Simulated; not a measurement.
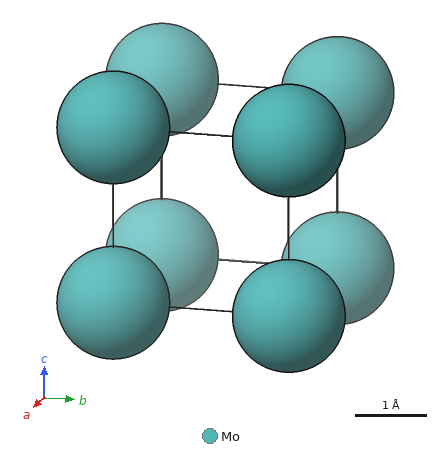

Crystal structure, spheres-only style, seen slightly off an axis. The lines enclose the conventional unit cell; boundary atoms appear with their images.

The cell is given by a = 2.59 Å, b = 2.59 Å, c = 2.59 Å, α = 90.00°, β = 90.00°, γ = 90.00°.

Question: How many atoms make up the cell?

Answer: 1 (molybdenum), counting shared atoms by their share.

Question: Which of the 230 space groups is it?

Answer: Pm-3m (No. 221), with Mo on 1a.

Question: Which known structure type is this?

Answer: Simple cubic (α-Po type).

Source of the structure: a textbook structure type filled with this element (whether it is the usual form wasn't checked). The structure drawn was relaxed with DFT r2SCAN, scalar-relativistic, plane waves, PAW.

The r2SCAN cell relaxation behind this took 22 s on one thread (processor not recorded). The program was a development build.
